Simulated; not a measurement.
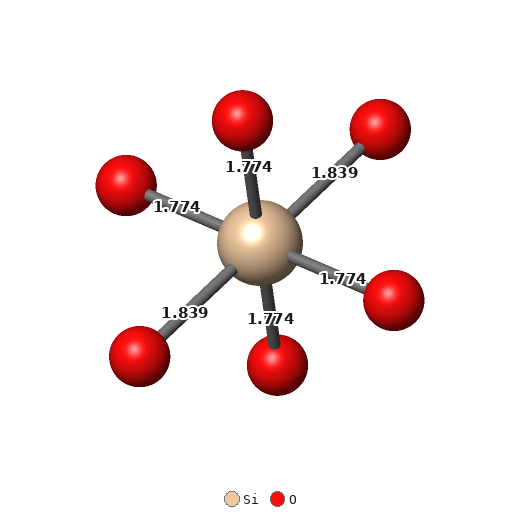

The surroundings of site Si1 (at 0.000, 0.000, 0.500) in SiO$_{2}$ in space group P4_2/mnm, with bond lengths in Å.

The cell is taken from coordinates from a relaxation with the program, DFT PBE, scalar-relativistic, plane waves, PAW.

```
CELL_PARAMETERS angstrom
4.23593 0.00000 0.00000
0.00000 4.23593 0.00000
0.00000 0.00000 2.69059
ATOMIC_POSITIONS crystal
Si 0.00000 0.00000 0.50000
Si 0.50000 0.50000 0.00000
O 0.30696 0.30696 0.50000
O 0.19304 0.80696 0.00000
O 0.69304 0.69304 0.50000
O 0.80696 0.19304 0.00000
```

Bond valence s = exp((R0 − d)/b), R0 fitted to published crystal structures with b = 0.37 Å; R0 in Å: Si4+–O 1.620.

Question: Calculate the bond-valence sum of Si1 from the bonds drawn.

Answer: 4 × 0.660 + 2 × 0.553 = 3.74 v.u., against a formal valence of 4: underbonded (bonds long for this ion) by 0.26.

Question: And over the whole structure?

Answer:
```json
{"site": "Si1", "x, y, z": "0.000, 0.000, 0.500", "formal valence": "+4", "bond-valence sum": "3.89", "difference": "-0.11"}
{"site": "O1", "x, y, z": "0.307, 0.307, 0.500", "formal valence": "−2", "bond-valence sum": "1.94", "difference": "-0.06"}
```

These sums include all anions within 5 Å. The global instability index (root mean square of the differences over all atoms) is 0.08 v.u.: little strain. Cells relaxed with PBE tend to have slightly long bonds, which would lower such sums; a cell held at other lengths needn't follow.

Timing: the PBE cell relaxation behind this (6 atoms in its input) needed 11 s on one thread of Intel Xeon Platinum 8375C (Ice Lake), with a peak memory of 0.38 GiB. Launch command: `dft run input.yaml --threads 1 --pin off --max-ram 2048MiB --backend cpu --events-out ev --progress --plain --runs-dir out`. The host was shared, and the program was a development build.
